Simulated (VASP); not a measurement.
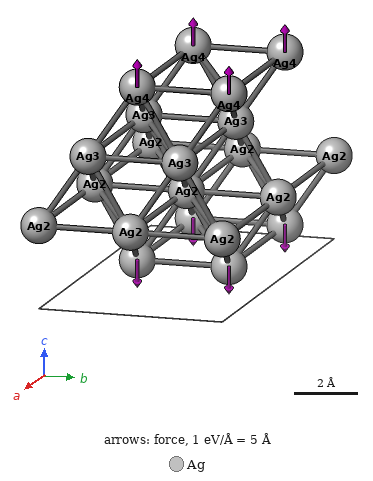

Starting geometry of a slab of composition Ag with the computed forces as purple arrows. A ball-and-stick model of the 2 × 2 repeat of the cell, outlined in the plane, without the vacuum, seen from a free direction.

The run lets the atoms move in a fixed cell.

The calculation used Kohn-Sham DFT of a periodic cell, PBE with D3(BJ), VASP PAW PBE potentials, recommended in VASP 6.6.1.

The input:
```
SYSTEM = Ag
PREC     = Accurate       ! precision mode
ENCUT    = 520            ! plane-wave cutoff, eV
EDIFF    = 1E-7           ! SCF threshold, eV
ISMEAR   = 1              ! smearing method
SIGMA    = 0.1            ! smearing width, eV
LREAL    = .FALSE.        ! projectors in reciprocal space
LASPH    = .TRUE.         ! aspherical terms in the spheres
NELM     = 120            ! most SCF steps
ALGO     = Normal         ! electronic algorithm
ISIF     = 2              ! what is computed and relaxed
LWAVE    = .FALSE.        ! write WAVECAR
LCHARG   = .FALSE.        ! write CHGCAR
LDIPOL   = .TRUE.       
IDIPOL   = 3            
DIPOL    = 0.5 0.5 0.500
GGA      = PE             ! functional
IVDW     = 12             ! dispersion correction
IBRION   = 2              ! ionic algorithm
NSW      = 90             ! ionic steps
EDIFFG   = -0.02          ! ionic threshold
KPAR     = 2
```

Launched with:
```bash
cat potpaw_PBE.64/Ag/POTCAR > POTCAR
mpirun -np 2 vasp_std > vasp.out
```

Q: What follows when this structure is relaxed?

A: It isn't relaxed: the largest force vector, on Ag atoms, is 0.22 eV/Å. The atoms end up moving mostly along the starting forces (cosine between the two patterns 0.96). The largest moves relative to the structure's centre, 0.090 Å, are those of Ag atoms. The cell stays as it was. Some distances before and after: Ag–Ag 2.830 → 2.879 Å. Over 6 geometry steps the energy falls by 19.2 meV per cell of the calculation. Largest force component: 0.22 eV/Å at the start, 0.013 eV/Å at the end.

Timing: the PBE+D3(BJ) relaxation behind this (4 atoms in its input) took 2.8 min of wall time on 2 MPI ranks of Intel Xeon 6975P-C (Granite Rapids). The host was shared with other jobs, which can slow a run.
